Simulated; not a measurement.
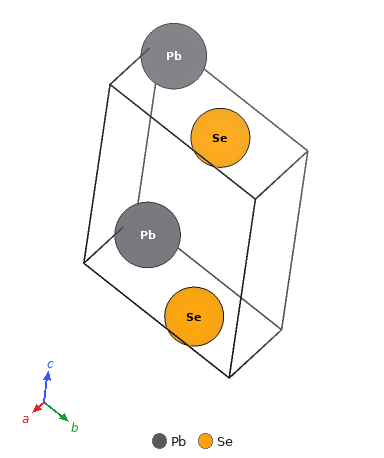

This spheres-only model is shown slightly off an axis. The lines enclose the simulation cell; boundary atoms appear with their images.

```
CELL_PARAMETERS angstrom
-2.19844 2.19844 3.10908
2.19844 -2.19844 3.10908
2.19844 2.19844 -3.10908
ATOMIC_POSITIONS crystal
Pb 0.12222 0.12222 0.00000
Se 0.62344 0.62344 0.00000
```

The numbers come from DFT PBE, scalar-relativistic, plane waves, PAW, using a 420 eV plane-wave basis, Brillouin-zone sampling on a 12×12×12 mesh, Gaussian smearing of 0.02 eV, no spin polarisation.

How are the electrons shared out in a Bader analysis?

Answer. Pb +0.89 e; Se -0.89 e.

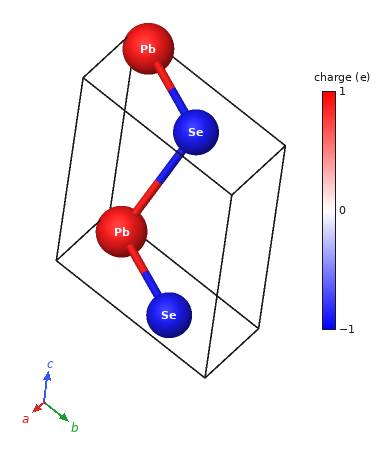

The atoms coloured by those charges.

Origin of the cell: a structure type filled with these elements by a generator (whether the compound takes this form wasn't checked). Earlier steps of the study may have refined or changed the cell and positions. An electronic-structure calculation with the program was run on it.

Run time: the PBE single point behind this (2 atoms in its input) took 81 s (wall time) on one thread of Arm Neoverse V1, with a peak memory of 0.6 GiB. The host was shared, so the time is rough. The program was a development build.
